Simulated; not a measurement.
# ZrTiO4: what the fields show

```
CELL_PARAMETERS angstrom
6.14208 -6.14208 0.00000
6.14208 6.14208 0.00000
0.00000 0.00000 8.68964
ATOMIC_POSITIONS crystal
Zr 0.00000 0.00000 0.00000
Zr 0.50000 0.00000 0.50000
Zr 0.50000 0.50000 0.00000
Zr 0.00000 0.50000 0.50000
Ti 0.75000 0.25000 0.25000
Ti 0.25000 0.25000 0.75000
Ti 0.25000 0.75000 0.25000
Ti 0.75000 0.75000 0.75000
O 0.87030 0.36990 0.37010
O 0.37030 0.36990 0.87010
O 0.37030 0.86990 0.37010
O 0.87030 0.86990 0.87010
O 0.62970 0.13010 0.37010
O 0.12970 0.13010 0.87010
O 0.12970 0.63010 0.37010
O 0.62970 0.63010 0.87010
O 0.63010 0.37030 0.12990
O 0.13010 0.37030 0.62990
O 0.13010 0.87030 0.12990
O 0.63010 0.87030 0.62990
O 0.86990 0.12970 0.12990
O 0.36990 0.12970 0.62990
O 0.36990 0.62970 0.12990
O 0.86990 0.62970 0.62990
```

Space group F-43m (the run itself found I-4); a cell that goes back to a database of computed crystals (as listed there, or changed since), not necessarily the ambient phase; started from the InPS4-82 prototype, which need not be the ambient phase; computed without spin polarisation.

Method: DFT, r2SCAN+rVV10, plane waves, PAW.

The density is the valence pseudo-density of a PAW calculation; it isn't the true density close to the nuclei.

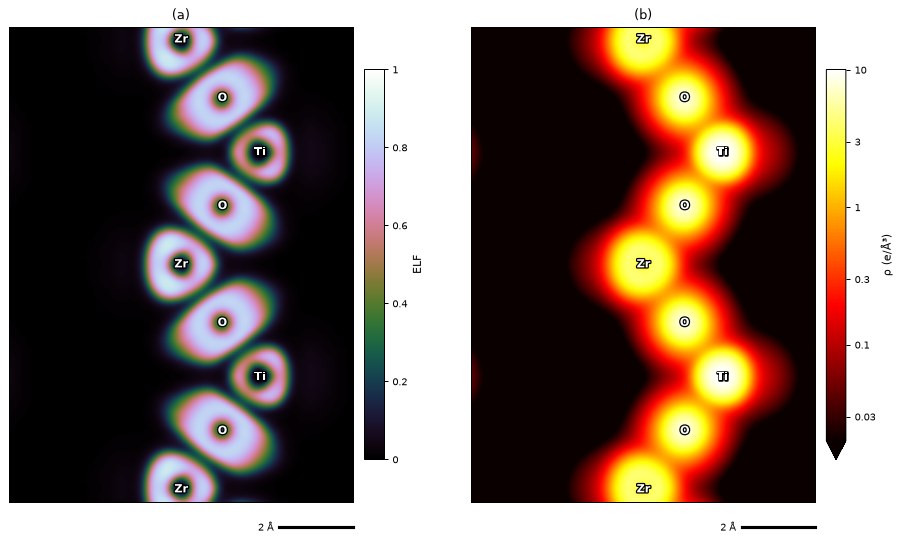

Figure 1. (a) electron localisation function; (b) valence electron density on the (101) plane of the conventional cell.

### Describe what can be read from this map.

- The section cuts through Zr, Ti and O sites.
- Ti–O (1.81 Å): ρ at the midpoint is about 1 e/Å³; the ELF peaks at about 0.80 in the valence shell of O, 0.6 Å from its nucleus, and is about 0.25 at the midpoint: no shared electron pair shows on this line.
- Zr–O (1.95 Å): ρ at the midpoint is about 0.93 e/Å³; the ELF peaks at about 0.80 in the valence shell of O, 0.6 Å from its nucleus, and drops to about 0.25 between the two atoms: no shared electron pair shows on this line.
- The density dies away to nearly zero in the voids.
- The features right at Zr and Ti lie inside the PAW spheres, where the map follows smoothed inner orbitals and isn't to be read closely.

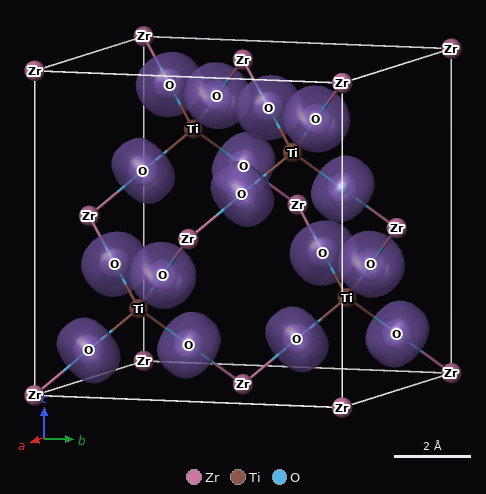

Figure 2. Isosurface of the ELF at 0.75 (purple), seen slightly off an axis. Core shells and regions of very low density are left out. Sticks mark near contacts.

### Identify the bonds, lone pairs and shells in this picture.

The ELF exceeds this value in 16 regions wrapped around O (the valence shell of each), counted in one cell of 24 atoms. Regions shared between cells count once.

### Does the calculation give a band gap?

It is gapped, with a Kohn–Sham gap of 4.5 eV at the computed k-points (the band edges may lie off the mesh, which would make the gap smaller).

Timing: the r2SCAN+rVV10 single point behind this (6 atoms in its input) took 31 s on 2 threads of Arm Neoverse V2, with a peak memory of 1.1 GiB. Launch command: `dft run input.yaml --threads 2 --pin off --max-ram 2211MiB --backend cpu --events-out ev --progress --plain --runs-dir out`. The host was shared, and the program was a development build.
